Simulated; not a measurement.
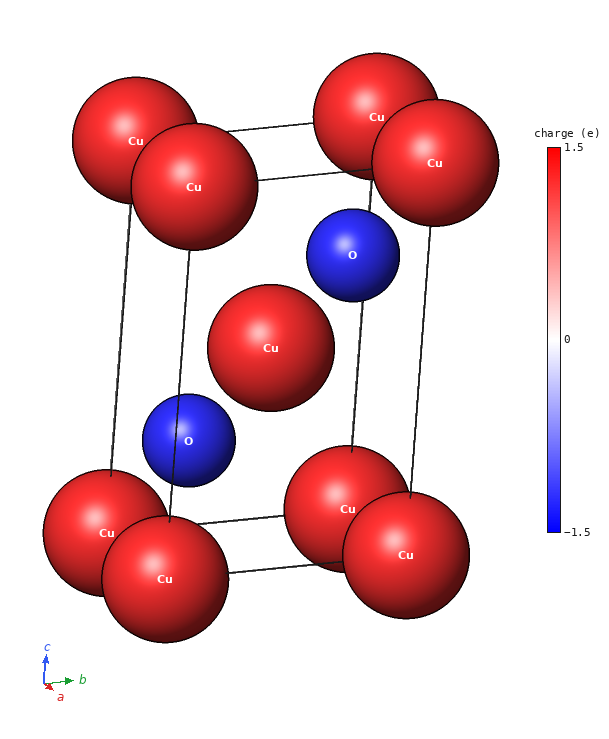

This spheres-only model is shown slightly off an axis. One cell (the run's own, in a reduced setting) is framed, with atoms on its boundary repeated. The atoms of this CuO cell are coloured by their Bader charge.

Setup: DFT, PAW plane waves, r2SCAN+U; a 500 eV plane-wave basis, k-points about 0.35 Å⁻¹ apart, Fermi-Dirac smearing of 0.1 eV, U_eff = 4.43 eV on Cu d, collinear spins. The state is ferromagnetic.

Q: What do the colours say about charge transfer?

A: Most positive: Cu; most negative: O. Charges: about Cu +1.2 e; O -1.2 e.

Where the cell comes from: a generated cell, made by putting these elements into a known structure type (the compound may or may not exist in this form). No relaxation was applied. It was run through an electronic-structure code as a DFT input.

At this level of theory the cell isn't at rest (force components up to 1.1 eV/Å), so its distances can differ from those at equilibrium, the more so the softer the solid, and its magnetic state may change on relaxation.

Run time: the run behind this (4 atoms in its input) took 2.7 min of wall time on one thread (processor not recorded). The program was a development build.
